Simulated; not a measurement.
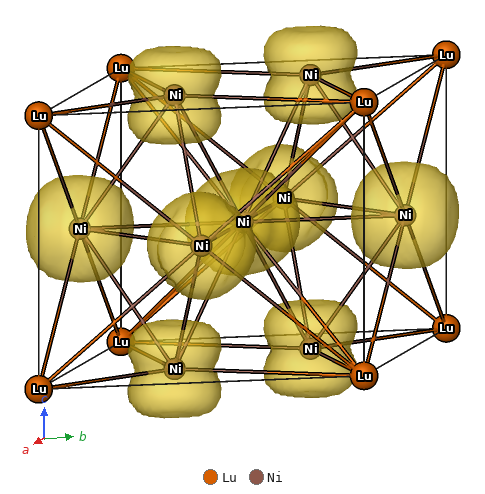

Figure 1: LuNi₅. Isosurfaces of the spin density at +0.03 (yellow) and −0.03 e/Å³ (cyan), seen slightly off an axis. Sticks mark near contacts.

Space group P6/mmm; a generated structure, not necessarily the stable one; built by placing these elements on a known structure type; spin-polarised.

The calculation used DFT PBE, scalar-relativistic, plane waves, PAW.

In a PAW calculation such maps are meaningful between the atoms, not at the nuclei.

Q: Where is the spin, and how is it ordered?

A: The spin density sits on Ni: +0.4 μB (×3) in one cell of 6 atoms, with smaller moments on other sites: Ni (up to +0.30 μB): parallel moments (a ferromagnetic arrangement) in this solution. The cell of the calculation (6 atoms) carries 1.6 μB of net spin moment. Only one sign reaches the isovalue.

The PBE cell relaxation behind this (6 atoms in its input) took 38 s (wall time) on 8 threads of Intel Xeon 6975P-C (Granite Rapids), with a peak memory of 1 GiB. The host was shared with other jobs. The program was a development build.
